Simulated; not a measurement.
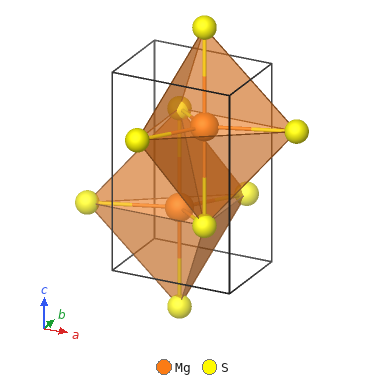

System: MgS, space group P6_3/mmc (No. 194) (cell built by us, not taken from a database). The picture shows the cell.

Input file:
```
crystal:
  lattice:
    - [4.2911050125, 0.0, 0.0]
    - [-2.1455525062, 3.7162059511, 0.0]
    - [0.0, 0.0, 5.2557000703]
  atoms:
    - { symbol: Mg, position: [0.3333333333, 0.6666666667, 0.25] }
    - { symbol: Mg, position: [0.6666666667, 0.3333333333, 0.75] }
    - { symbol: S, position: [0.6666666667, 0.3333333333, 0.25] }
    - { symbol: S, position: [0.3333333333, 0.6666666667, 0.75] }
kpoints:
  mp_grid: { grid: [6, 6, 4] }
hamiltonian:
  xc: pbesol
scf:
  occupations: { method: fixed }
phonons:
  method: dfpt
  dielectric: true
  qpoints: [[0, 0, 0]]
  rigid_motions: translations
```

Launched with:
```bash
dft run input.yaml --threads 2 --pin off --max-ram 2211MiB --backend cpu --events-out ev --progress --plain --runs-dir out
```

Computed with an electronic-structure code: Born effective charges by linear response at the zone centre, in units of the proton charge, Cartesian axes of the given cell; DFT, PBEsol, plane waves, PAW. Level: PBEsol, no spin polarisation.

```
            setting   value
periodic directions       3
         potentials     PAW
        wave cutoff  420 eV
             k mesh   6×6×4
```

Describe the result: the mean Born effective charge of each atom. The cases: Mg 1; Mg 2; S 1; S 2.

All are equal in size, 2.06 e, and the charges add up to 0.00 e. Mg 1, Mg 2, S 1 and S 2 are equally anisotropic; for Mg 1: its diagonal components run from 1.90 to 2.40 e.

```
atom  mean Born effective charge (e)  Born charge xx (e)  Born charge zz (e)
Mg 1                           2.064               1.898               2.396
Mg 2                           2.064               1.898               2.396
 S 1                          -2.064              -1.898              -2.396
 S 2                          -2.064              -1.898              -2.396
```

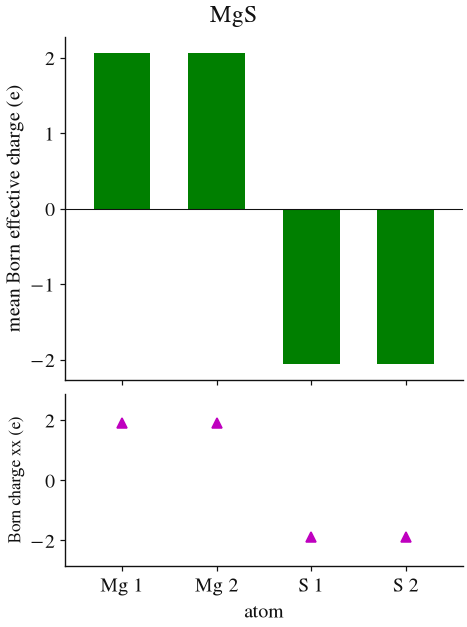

Caveats: response not fully shown to be converged on the k mesh.

Cost: the PBEsol phonon run behind this took 2.1 min on 2 threads of Intel Xeon at 2.5 GHz (Skylake/Cascade Lake), with a peak memory of 0.66 GiB. The host was shared with other jobs. The program was a development build.
